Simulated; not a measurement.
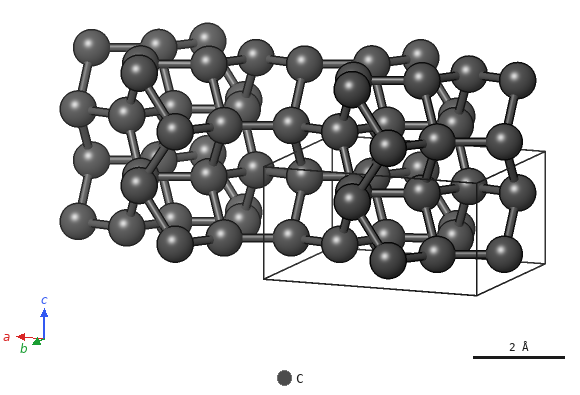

This is the input geometry for a relaxation of a crystal of C (a generated structure, set up in Cmcm) (coarse preliminary run). The picture is a ball-and-stick view of the cell of the calculation, repeated 2 × 1 × 2 with one cell outlined, seen from a free direction.

These are results of DFT PBE, scalar-relativistic, plane waves, PAW, not measurements.

The input:
```yaml
crystal:
  lattice:
    - [3.37220125, -4.27855965, 0.0]
    - [3.37220125, 4.27855965, 0.0]
    - [0.0, 0.0, 2.5190174]
  atoms:
    - { symbol: C, position: [0.24691433, 0.34321463, 0.75] }
    - { symbol: C, position: [0.34321463, 0.24691433, 0.25] }
    - { symbol: C, position: [0.58287591, 0.00475331, 0.75] }
    - { symbol: C, position: [0.72613229, 0.27386771, 0.75] }
    - { symbol: C, position: [0.37868746, 0.62131254, 0.75] }
    - { symbol: C, position: [0.27386771, 0.72613229, 0.25] }
    - { symbol: C, position: [0.41712409, 0.99524669, 0.25] }
    - { symbol: C, position: [0.62131254, 0.37868746, 0.25] }
    - { symbol: C, position: [0.75308567, 0.65678537, 0.25] }
    - { symbol: C, position: [0.00475331, 0.58287591, 0.25] }
    - { symbol: C, position: [0.99524669, 0.41712409, 0.75] }
    - { symbol: C, position: [0.65678537, 0.75308567, 0.75] }
basis:
  ecutwfc: 420
kpoints:
  mp_grid: { grid: [4, 4, 6] }
hamiltonian:
  xc: pbe
scf:
  occupations: { method: gaussian, width: 0.1 }
  lower_state_search: "off"
output:
  forces: true
  stress: true
  eigenvalues: true
relax:
  adjacent_minimum: "off"
  f_tol: 0.04
  max_steps: 70
  cell: { stress_tol: 0.4 }
```

Command:
```bash
dft run input.yaml --threads 1 --pin off --max-ram 2560MiB --backend cpu --events-out ev --progress --plain --runs-dir out
```

**Where does the relaxation end?**

The largest moves relative to the cell, 0.11 Å, are those of C1, C2, C9 and C12. C9 goes along [−2 −3 0]. The drawn cell changes as follows: a = b 5.448 → 5.629 Å (+3.3 %), c 2.519 → 2.522 Å (+0.1 %), γ 103.5° → 100.6°; the volume changes by +8.1 %. Some distances before and after: C3–C4 1.491 → 1.568 Å, C10–C11 1.544 → 1.583 Å, C1–C11 1.517 → 1.552 Å, C1–C2 1.505 → 1.532 Å. Bond angles that change, for instance: C2–C8–C9 131.3° → 124.1°, C3–C4–C11 137.7° → 144.1°, C7–C3–C7 109.4° → 105.6°. The space group stays Cmcm (No. 63). After 5 accepted moves (8 points after the start) the energy has fallen by 1.060 eV per cell of the calculation. Largest force component: 1.6 eV/Å at the start, 0.0046 eV/Å at the end. Pressure: 30.24 GPa at the start and 0.07 GPa at the end. The line search rejected the trial step at point 4 of the run, counted from 0. At 2 points the geometry stayed and the basis and grid were re-selected for the new cell (energy shift of 47.4 meV per cell of the calculation at most each time). The run took 41 s on 1 thread of Arm Neoverse V2, on a shared host, peak memory 0.35 GiB.

Final geometry:

```
C
1.0
     3.59659   -4.33029    0.00000
     3.59659    4.33029    0.00000
     0.00000    0.00000    2.52181
C
12
Direct
  0.26053 0.36091 0.75000
  0.36091 0.26053 0.25000
  0.58502 0.00014 0.75000
  0.73671 0.26329 0.75000
  0.36644 0.63356 0.75000
  0.26329 0.73671 0.25000
  0.41498 0.99986 0.25000
  0.63356 0.36644 0.25000
  0.73947 0.63909 0.25000
  0.00014 0.58502 0.25000
  0.99986 0.41498 0.75000
  0.63909 0.73947 0.75000
```

After the run, drawn alike:

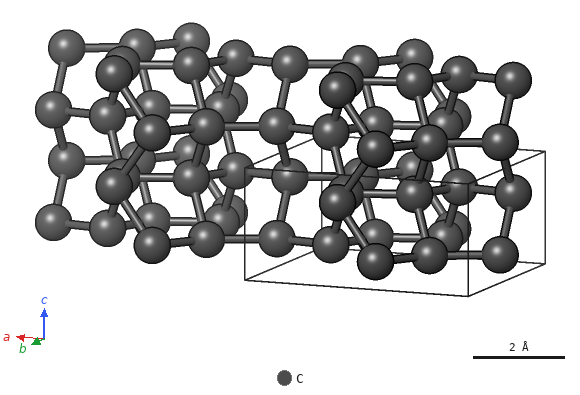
